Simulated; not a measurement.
**Geometry relaxation of Ga₂O₃ (part 2 of 2)**

Ga₂O₃ (5 atoms in the cell); DFT, PBEsol, plane waves, PAW, no spin polarisation; cutoff 420 eV, 9×9×4 k-mesh, Fermi–Dirac smearing of 0.03 eV. The structure was built on a prototype by a generator.

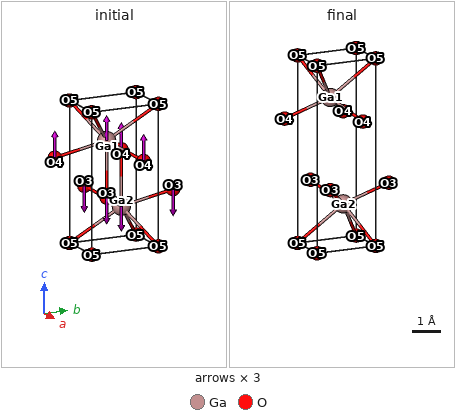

Figure 1. Before (left) and after (right) the relaxation, at one scale (ball-and-stick view of the cell of the calculation, with bonded neighbours outside it, seen slightly off an axis). The pink arrows give the displacements (without the part carried along by the change of the cell), magnified 3 times. The largest moves relative to the cell, 0.34 Å, are those of O3 and O4. By element the largest moves are O 0.34 Å, Ga 0.32 Å. Cell: a = b 3.399 → 2.993 Å (−11.9 %), c 5.285 → 6.958 Å (+31.7 %). Volume +2.1 %. Among the contacts that change: Ga1–O3 2.112 → 3.438 Å, Ga1–O4 2.043 → 1.876 Å, Ga1–O5 2.355 → 2.221 Å. Near contacts open: Ga1–O3 (2.11 → 3.44 Å), Ga2–O4 (2.11 → 3.44 Å). Among the angles that change: O4–Ga1–O5 75.8° → 83.5°, O5–Ga1–O5 92.4° → 84.7°, Ga1–O5–Ga2 87.6° → 95.3°. The space group stays P-3m1 (No. 164). Over 22 geometry steps the energy falls by 315 meV per atom. The largest force component goes from 1.1 to 0.00097 eV/Å. Pressure: −17.88 GPa at the start and 0.01 GPa at the end. The line search rejected the trial steps at points 12, 18 (counted from 0) and went back. 4 further SCFs at an unchanged geometry re-selected the plane-wave basis for the new cell. The energy change given includes the shifts at the re-selections in mid-walk, which come without any move. A last SCF at the same geometry on a re-selected plane-wave basis shifts the energy by −0.1 meV per atom. (Atoms are counted from 1 in the order of the input.)

```
basis re-selected at this cell: Δ(F+E_penalty+E_count) = -6.110e-4 eV, ΔP = +0.004 GPa vs the last step (what re-selecting the basis moved, of the pressure what is left beyond the Pulay correction that the steps carried, after the strain that the cell walked since its last selection, with what the two solves' SCF thresholds leave and, on support functions, any second-order correction that the steps lacked; it is no measure of the basis error at this ecutwfc). This SCF's stress stands 4.17e-2 GPa from its target on what of the cell is left free (relax.cell.stress_tol is 5.00e-2 GPa) and its largest allowed force component is 9.71e-4 eV/Å (relax.f_tol is 1.00e-2 eV/Å): within both
SCF converged after 6 iterations
Free energy (F): -9170.155408 eV
Harris-Foulkes:  -9170.155408 eV  (|F-HF|=1.09e-11)
Internal energy: -9170.155408 eV  (E = F + TS)
E sigma→0 (E₀):  -9170.155408 eV
Fermi energy:    8.710253 eV
--- Per-component energies (eV) ---
  E_band       = -79.785785
  E_kinetic    = 757.397684
  E_local      = -5094.081334  (includes V_loc(G=0)·N_el)
  E_nonlocal   = 1012.673811
  E_hartree    = 2298.739961
  E_xc         = -352.647961
  E_vxc        = -393.631636  (∫ρ·V_xc dr)
  E_paw        = -4373.741923  (= ΣΔE_a)
  E_vpaw       = -959.631518  (= ΣTr[D̂ρ^β])
  E_aug_tail   = 0.007222  (compensation charges beyond the density's cutoff)
  E_ewald      = -3420.334688
  E_core_change = 1.831819  (= ΣΔE_core)
  E_smearing   = -0.000000  (= −TS)
  E_closure    = 0.000000  (closes the sum)
  Σ components = -9170.155408   (vs F -9170.155408, Δ=0.00e0)
--- Forces (eV/Å), atoms counted from 1 ---
  atom   1  Ga     0.00000000    -0.00000000     0.00007256
  atom   2  Ga     0.00000000     0.00000000    -0.00007256
  atom   3  O     -0.00000000    -0.00000000    -0.00097068
  atom   4  O      0.00000000     0.00000000     0.00097068
  atom   5  O      0.00000000     0.00000000     0.00000000
  max |Σ_I F_I| component: 1.85e-17 eV/Å
--- Stress (GPa, compression-positive) ---
       -0.005131       0.000000       0.000000
       -0.000000      -0.005131       0.000000
        0.000000       0.000000       0.041663
  P = ⅓ Tr σ = 0.0105 GPa (0.105 kbar)
--- Relaxed structure (23 steps of the walk, 21 accepted, 5 SCFs on fresh bases) ---
  F+E_penalty+E_count = -9170.15540849 eV   max|allowed force component| = 9.707e-4 eV/Å   (the final SCF, on the basis selected at the relaxed cell)
  cell:  # Å, volume = 53.9950 Å³
    - [2.993445102705642, 3.538299553003208e-32, 8.599920326813322e-17]
    - [-1.496722551352821, 2.5923995037772043, -4.299960163406658e-17]
    - [1.3371987680689234e-16, 1.4584633734157159e-32, 6.9579395686530985]
  atoms:
    - { symbol: Ga, position: [0.6666666666666667, 0.33333333333333337, 0.7995331009272799] }
    - { symbol: Ga, position: [0.33333333333333337, 0.6666666666666667, 0.2004668990727201] }
    - { symbol: O, position: [0.6666666666666667, 0.33333333333333337, 0.30549052917512365] }
    - { symbol: O, position: [0.33333333333333337, 0.6666666666666667, 0.6945094708248767] }
    - { symbol: O, position: [-4.823949697597903e-34, 7.408853226411006e-35, -5.093083736487997e-19] }
```

Trajectory as extended XYZ (Å, eV, eV/Å), 28 frames, from step=1 to step=28
```
5
Lattice="3.3987 0.0000 0.0000 -1.6994 2.9434 0.0000 0.0000 0.0000 5.2847" Properties=species:S:1:pos:R:3:forces:R:3 step=1 energy=-9168.58027 pressure_GPa=-17.88
Ga    1.6994    0.9811    3.9834    0.0000   0.0000  -0.9759
Ga    0.0000    1.9623    1.3013    0.0000   0.0000   0.9759
O     1.6994    0.9811    1.8714    0.0000   0.0000  -1.1046
O     0.0000    1.9623    3.4133    0.0000   0.0000   1.1046
O     0.0000    0.0000    0.0000    0.0000   0.0000   0.0000
5
Lattice="3.2615 0.0000 0.0000 -1.6308 2.8246 0.0000 0.0000 0.0000 5.4689" Properties=species:S:1:pos:R:3:forces:R:3 step=2 energy=-9169.17930 pressure_GPa=-9.16
Ga    1.6308    0.9415    4.0755    0.0000   0.0000   0.3086
Ga    0.0000    1.8830    1.3934    0.0000   0.0000  -0.3086
O     1.6308    0.9415    1.9551    0.0000   0.0000  -1.1387
O     0.0000    1.8830    3.5138    0.0000   0.0000   1.1387
O     0.0000    0.0000    0.0000    0.0000   0.0000   0.0000
5
Lattice="3.0958 0.0000 0.0000 -1.5479 2.6811 0.0000 0.0000 0.0000 5.5708" Properties=species:S:1:pos:R:3:forces:R:3 step=3 energy=-9169.55706 pressure_GPa=9.98
Ga    1.5479    0.8937    4.1938    0.0000   0.0000   1.0926
Ga    0.0000    1.7874    1.3770    0.0000   0.0000  -1.0926
O     1.5479    0.8937    1.9308    0.0000   0.0000  -0.0049
O     0.0000    1.7874    3.6399    0.0000   0.0000   0.0049
O     0.0000    0.0000    0.0000    0.0000   0.0000   0.0000
5
Lattice="3.0477 0.0000 0.0000 -1.5238 2.6394 0.0000 0.0000 0.0000 5.8350" Properties=species:S:1:pos:R:3:forces:R:3 step=4 energy=-9169.76663 pressure_GPa=6.92
Ga    1.5238    0.8798    4.4485    0.0000   0.0000   0.6520
Ga    0.0000    1.7596    1.3865    0.0000   0.0000  -0.6520
O     1.5238    0.8798    2.0200    0.0000   0.0000  -0.3556
O     0.0000    1.7596    3.8150    0.0000   0.0000   0.3556
O     0.0000    0.0000    0.0000    0.0000   0.0000   0.0000
5
Lattice="3.0276 0.0000 0.0000 -1.5138 2.6220 0.0000 0.0000 0.0000 6.0932" Properties=species:S:1:pos:R:3:forces:R:3 step=5 energy=-9169.91118 pressure_GPa=2.18
Ga    1.5138    0.8740    4.7389    0.0000   0.0000  -0.2318
Ga    0.0000    1.7480    1.3543    0.0000   0.0000   0.2318
O     1.5138    0.8740    2.0454    0.0000   0.0000  -0.2924
O     0.0000    1.7480    4.0477    0.0000   0.0000   0.2924
O     0.0000    0.0000    0.0000    0.0000   0.0000   0.0000
5
Lattice="3.0326 0.0000 0.0000 -1.5163 2.6263 0.0000 0.0000 0.0000 6.2302" Properties=species:S:1:pos:R:3:forces:R:3 step=6 energy=-9169.90897 pressure_GPa=-1.13
Ga    1.5163    0.8754    4.8405    0.0000   0.0000   0.4583
Ga    0.0000    1.7509    1.3897    0.0000   0.0000  -0.4583
O     1.5163    0.8754    2.0524    0.0000   0.0000   0.2192
O     0.0000    1.7509    4.1778    0.0000   0.0000  -0.2192
O     0.0000    0.0000    0.0000    0.0000   0.0000   0.0000
5
Lattice="3.0298 0.0000 0.0000 -1.5149 2.6239 0.0000 0.0000 0.0000 6.1893" Properties=species:S:1:pos:R:3:forces:R:3 step=7 energy=-9169.92299 pressure_GPa=0.09
Ga    1.5149    0.8746    4.8260    0.0000   0.0000  -0.0306
Ga    0.0000    1.7493    1.3633    0.0000   0.0000   0.0306
O     1.5149    0.8746    2.0449    0.0000   0.0000  -0.0034
O     0.0000    1.7493    4.1444    0.0000   0.0000   0.0034
O     0.0000    0.0000    0.0000    0.0000   0.0000   0.0000
5
Lattice="3.0306 0.0000 0.0000 -1.5153 2.6245 0.0000 0.0000 0.0000 6.1888" Properties=species:S:1:pos:R:3:forces:R:3 step=8 energy=-9169.92293 pressure_GPa=-0.06
Ga    1.5153    0.8749    4.8236    0.0000   0.0000  -0.0012
Ga    0.0000    1.7497    1.3653    0.0000   0.0000   0.0012
O     1.5153    0.8749    2.0458    0.0000   0.0000  -0.0029
O     0.0000    1.7497    4.1430    0.0000   0.0000   0.0029
O     0.0000    0.0000    0.0000    0.0000   0.0000   0.0000
5
Lattice="3.0302 0.0000 0.0000 -1.5151 2.6242 0.0000 0.0000 0.0000 6.1895" Properties=species:S:1:pos:R:3:forces:R:3 step=9 energy=-9169.92297 pressure_GPa=-0.02
Ga    1.5151    0.8747    4.8243    0.0000   0.0000  -0.0016
Ga    0.0000    1.7495    1.3652    0.0000   0.0000   0.0016
O     1.5151    0.8747    2.0460    0.0000   0.0000  -0.0021
O     0.0000    1.7495    4.1435    0.0000   0.0000   0.0021
O     0.0000    0.0000    0.0000    0.0000   0.0000   0.0000
5
Lattice="3.0302 0.0000 0.0000 -1.5151 2.6242 0.0000 0.0000 0.0000 6.1895" Properties=species:S:1:pos:R:3:forces:R:3 step=10 energy=-9170.04229 pressure_GPa=2.46
Ga    1.5151    0.8747    4.8243    0.0000   0.0000   0.0063
Ga    0.0000    1.7495    1.3652    0.0000   0.0000  -0.0063
O     1.5151    0.8747    2.0460    0.0000   0.0000  -0.0339
O     0.0000    1.7495    4.1435    0.0000   0.0000   0.0339
O     0.0000    0.0000    0.0000    0.0000   0.0000   0.0000
5
Lattice="3.0107 0.0000 0.0000 -1.5054 2.6074 0.0000 0.0000 0.0000 6.3911" Properties=species:S:1:pos:R:3:forces:R:3 step=11 energy=-9170.09486 pressure_GPa=1.46
Ga    1.5054    0.8691    5.0113    0.0000   0.0000  -0.0088
Ga    0.0000    1.7383    1.3798    0.0000   0.0000   0.0088
O     1.5054    0.8691    2.0863    0.0000   0.0000  -0.0815
O     0.0000    1.7383    4.3048    0.0000   0.0000   0.0815
O     0.0000    0.0000    0.0000    0.0000   0.0000   0.0000
5
Lattice="2.9987 0.0000 0.0000 -1.4994 2.5970 0.0000 0.0000 0.0000 6.6024" Properties=species:S:1:pos:R:3:forces:R:3 step=12 energy=-9170.11192 pressure_GPa=0.51
Ga    1.4994    0.8657    5.2158    0.0000   0.0000  -0.0248
Ga    0.0000    1.7313    1.3866    0.0000   0.0000   0.0248
O     1.4994    0.8657    2.1073    0.0000   0.0000  -0.0288
O     0.0000    1.7313    4.4951    0.0000   0.0000   0.0288
O     0.0000    0.0000    0.0000    0.0000   0.0000   0.0000
5
Lattice="3.0098 0.0000 0.0000 -1.5049 2.6066 0.0000 0.0000 0.0000 6.6131" Properties=species:S:1:pos:R:3:forces:R:3 step=13 energy=-9170.10825 pressure_GPa=-1.37 accepted=F
Ga    1.5049    0.8689    5.2243    0.0000   0.0000  -0.0421
Ga    0.0000    1.7377    1.3889    0.0000   0.0000   0.0421
O     1.5049    0.8689    2.1088    0.0000   0.0000  -0.0897
O     0.0000    1.7377    4.5044    0.0000   0.0000   0.0897
O     0.0000    0.0000    0.0000    0.0000   0.0000   0.0000
5
Lattice="3.0011 0.0000 0.0000 -1.5005 2.5990 0.0000 0.0000 0.0000 6.6109" Properties=species:S:1:pos:R:3:forces:R:3 step=14 energy=-9170.11161 pressure_GPa=0.16
Ga    1.5005    0.8663    5.2234    0.0000   0.0000   0.0008
Ga    0.0000    1.7327    1.3875    0.0000   0.0000  -0.0008
O     1.5005    0.8663    2.1060    0.0000   0.0000  -0.0089
O     0.0000    1.7327    4.5049    0.0000   0.0000   0.0089
O     0.0000    0.0000    0.0000    0.0000   0.0000   0.0000
5
Lattice="3.0007 0.0000 0.0000 -1.5003 2.5987 0.0000 0.0000 0.0000 6.6356" Properties=species:S:1:pos:R:3:forces:R:3 step=15 energy=-9170.11088 pressure_GPa=-0.03
Ga    1.5003    0.8662    5.2476    0.0000   0.0000  -0.0019
Ga    0.0000    1.7324    1.3880    0.0000   0.0000   0.0019
O     1.5003    0.8662    2.1075    0.0000   0.0000  -0.0040
O     0.0000    1.7324    4.5281    0.0000   0.0000   0.0040
O     0.0000    0.0000    0.0000    0.0000   0.0000   0.0000
5
Lattice="3.0007 0.0000 0.0000 -1.5003 2.5987 0.0000 0.0000 0.0000 6.6356" Properties=species:S:1:pos:R:3:forces:R:3 step=16 energy=-9170.14253 pressure_GPa=0.76
Ga    1.5003    0.8662    5.2476    0.0000   0.0000  -0.0010
Ga    0.0000    1.7324    1.3880    0.0000   0.0000   0.0010
O     1.5003    0.8662    2.1075    0.0000   0.0000  -0.0120
O     0.0000    1.7324    4.5281    0.0000   0.0000   0.0120
O     0.0000    0.0000    0.0000    0.0000   0.0000   0.0000
5
Lattice="2.9964 0.0000 0.0000 -1.4982 2.5949 0.0000 0.0000 0.0000 6.7543" Properties=species:S:1:pos:R:3:forces:R:3 step=17 energy=-9170.14573 pressure_GPa=0.36
Ga    1.4982    0.8650    5.3615    0.0000   0.0000   0.0064
Ga    0.0000    1.7300    1.3928    0.0000   0.0000  -0.0064
O     1.4982    0.8650    2.1187    0.0000   0.0000  -0.0189
O     0.0000    1.7300    4.6356    0.0000   0.0000   0.0189
O     0.0000    0.0000    0.0000    0.0000   0.0000   0.0000
5
Lattice="2.9958 0.0000 0.0000 -1.4979 2.5944 0.0000 0.0000 0.0000 6.8372" Properties=species:S:1:pos:R:3:forces:R:3 step=18 energy=-9170.14386 pressure_GPa=0.14
Ga    1.4979    0.8648    5.4453    0.0000   0.0000  -0.0151
Ga    0.0000    1.7296    1.3919    0.0000   0.0000   0.0151
O     1.4979    0.8648    2.1195    0.0000   0.0000  -0.0023
O     0.0000    1.7296    4.7177    0.0000   0.0000   0.0023
O     0.0000    0.0000    0.0000    0.0000   0.0000   0.0000
5
Lattice="2.9976 0.0000 0.0000 -1.4988 2.5960 0.0000 0.0000 0.0000 6.8515" Properties=species:S:1:pos:R:3:forces:R:3 step=19 energy=-9170.14221 pressure_GPa=-0.22 accepted=F
Ga    1.4988    0.8653    5.4526    0.0000   0.0000   0.1125
Ga    0.0000    1.7307    1.3989    0.0000   0.0000  -0.1125
O     1.4988    0.8653    2.1220    0.0000   0.0000   0.0397
O     0.0000    1.7307    4.7295    0.0000   0.0000  -0.0397
O     0.0000    0.0000    0.0000    0.0000   0.0000   0.0000
5
Lattice="2.9960 0.0000 0.0000 -1.4980 2.5947 0.0000 0.0000 0.0000 6.8443" Properties=species:S:1:pos:R:3:forces:R:3 step=20 energy=-9170.14351 pressure_GPa=0.05
Ga    1.4980    0.8649    5.4512    0.0000   0.0000   0.0022
Ga    0.0000    1.7298    1.3931    0.0000   0.0000  -0.0022
O     1.4980    0.8649    2.1202    0.0000   0.0000   0.0017
O     0.0000    1.7298    4.7240    0.0000   0.0000  -0.0017
O     0.0000    0.0000    0.0000    0.0000   0.0000   0.0000
5
Lattice="2.9958 0.0000 0.0000 -1.4979 2.5944 0.0000 0.0000 0.0000 6.8564" Properties=species:S:1:pos:R:3:forces:R:3 step=21 energy=-9170.14298 pressure_GPa=0.01
Ga    1.4979    0.8648    5.4630    0.0000   0.0000   0.0007
Ga    0.0000    1.7296    1.3934    0.0000   0.0000  -0.0007
O     1.4979    0.8648    2.1211    0.0000   0.0000  -0.0009
O     0.0000    1.7296    4.7352    0.0000   0.0000   0.0009
O     0.0000    0.0000    0.0000    0.0000   0.0000   0.0000
5
Lattice="2.9958 0.0000 0.0000 -1.4979 2.5944 0.0000 0.0000 0.0000 6.8564" Properties=species:S:1:pos:R:3:forces:R:3 step=22 energy=-9170.15432 pressure_GPa=0.10
Ga    1.4979    0.8648    5.4630    0.0000   0.0000   0.0009
Ga    0.0000    1.7296    1.3934    0.0000   0.0000  -0.0009
O     1.4979    0.8648    2.1211    0.0000   0.0000  -0.0028
O     0.0000    1.7296    4.7352    0.0000   0.0000   0.0028
O     0.0000    0.0000    0.0000    0.0000   0.0000   0.0000
5
Lattice="2.9934 0.0000 0.0000 -1.4967 2.5923 0.0000 0.0000 0.0000 6.9155" Properties=species:S:1:pos:R:3:forces:R:3 step=23 energy=-9170.15309 pressure_GPa=0.18
Ga    1.4967    0.8641    5.5212    0.0000   0.0000   0.0071
Ga    0.0000    1.7282    1.3943    0.0000   0.0000  -0.0071
O     1.4967    0.8641    2.1237    0.0000   0.0000   0.0081
O     0.0000    1.7282    4.7918    0.0000   0.0000  -0.0081
O     0.0000    0.0000    0.0000    0.0000   0.0000   0.0000
5
Lattice="2.9940 0.0000 0.0000 -1.4970 2.5929 0.0000 0.0000 0.0000 6.9353" Properties=species:S:1:pos:R:3:forces:R:3 step=24 energy=-9170.15221 pressure_GPa=0.05
Ga    1.4970    0.8643    5.5410    0.0000   0.0000   0.0059
Ga    0.0000    1.7286    1.3943    0.0000   0.0000  -0.0059
O     1.4970    0.8643    2.1237    0.0000   0.0000   0.0094
O     0.0000    1.7286    4.8116    0.0000   0.0000  -0.0094
O     0.0000    0.0000    0.0000    0.0000   0.0000   0.0000
5
Lattice="2.9939 0.0000 0.0000 -1.4970 2.5928 0.0000 0.0000 0.0000 6.9384" Properties=species:S:1:pos:R:3:forces:R:3 step=25 energy=-9170.15210 pressure_GPa=0.00
Ga    1.4970    0.8643    5.5439    0.0000   0.0000  -0.0002
Ga    0.0000    1.7285    1.3945    0.0000   0.0000   0.0002
O     1.4970    0.8643    2.1247    0.0000   0.0000  -0.0005
O     0.0000    1.7285    4.8137    0.0000   0.0000   0.0005
O     0.0000    0.0000    0.0000    0.0000   0.0000   0.0000
5
Lattice="2.9939 0.0000 0.0000 -1.4970 2.5928 0.0000 0.0000 0.0000 6.9384" Properties=species:S:1:pos:R:3:forces:R:3 step=26 energy=-9170.15542 pressure_GPa=0.02
Ga    1.4970    0.8643    5.5439    0.0000   0.0000  -0.0001
Ga    0.0000    1.7285    1.3945    0.0000   0.0000   0.0001
O     1.4970    0.8643    2.1247    0.0000   0.0000  -0.0010
O     0.0000    1.7285    4.8137    0.0000   0.0000   0.0010
O     0.0000    0.0000    0.0000    0.0000   0.0000   0.0000
5
Lattice="2.9934 0.0000 0.0000 -1.4967 2.5924 0.0000 0.0000 0.0000 6.9579" Properties=species:S:1:pos:R:3:forces:R:3 step=27 energy=-9170.15480 pressure_GPa=0.01
Ga    1.4967    0.8641    5.5631    0.0000   0.0000   0.0001
Ga    0.0000    1.7283    1.3948    0.0000   0.0000  -0.0001
O     1.4967    0.8641    2.1256    0.0000   0.0000  -0.0009
O     0.0000    1.7283    4.8324    0.0000   0.0000   0.0009
O     0.0000    0.0000    0.0000    0.0000   0.0000   0.0000
5
Lattice="2.9934 0.0000 0.0000 -1.4967 2.5924 0.0000 0.0000 0.0000 6.9579" Properties=species:S:1:pos:R:3:forces:R:3 step=28 energy=-9170.15541 pressure_GPa=0.01
Ga    1.4967    0.8641    5.5631    0.0000   0.0000   0.0001
Ga    0.0000    1.7283    1.3948    0.0000   0.0000  -0.0001
O     1.4967    0.8641    2.1256    0.0000   0.0000  -0.0010
O     0.0000    1.7283    4.8324    0.0000   0.0000   0.0010
O     0.0000    0.0000    0.0000    0.0000   0.0000   0.0000
```

This output came from the following input.

The input
```yaml
crystal:
  lattice:
    - [3.39873398, 0.0, 0.0]
    - [-1.69936699, 2.94338997, 0.0]
    - [0.0, 0.0, 5.28468023]
  atoms:
    - { symbol: Ga, position: [0.66666667, 0.33333333, 0.75376432] }
    - { symbol: Ga, position: [0.33333333, 0.66666667, 0.24623568] }
    - { symbol: O, position: [0.66666667, 0.33333333, 0.35410935] }
    - { symbol: O, position: [0.33333333, 0.66666667, 0.64589065] }
    - { symbol: O, position: [0.0, 0.0, 0.0] }
kpoints:
  mp_grid: { grid: [9, 9, 4] }
hamiltonian:
  xc: pbesol
scf:
  occupations: { method: fermi_dirac, width: 0.03 }
relax:
  f_tol: 0.01
  cell: {}
  max_steps: 120
```

Launched with:
```bash
dft run input.yaml --threads 2 --pin off --max-ram 2211MiB --backend cpu --events-out ev --progress --plain --runs-dir out
```

Key numbers

```csv
quantity,value
outcome,converged
space group (tolerance 0.01 Å),P-3m1 (164)
electrons treated,44
free energy,−9170.1554 eV
Fermi energy,8.710 eV
pressure,0.01 GPa
final volume,54.00 Å³
largest force (length of the vector) at the end,0.001 eV/Å
final cell,"a = 2.993 Å, b = 2.993 Å, c = 6.958 Å, α = 90.00°, β = 90.00°, γ = 120.00°"
hardware,"2 threads of Arm Neoverse N1, 60 GiB of memory available, shared host"
wall time,90 s (CPU time 2.9 min)
peak memory,0.36 GiB
```
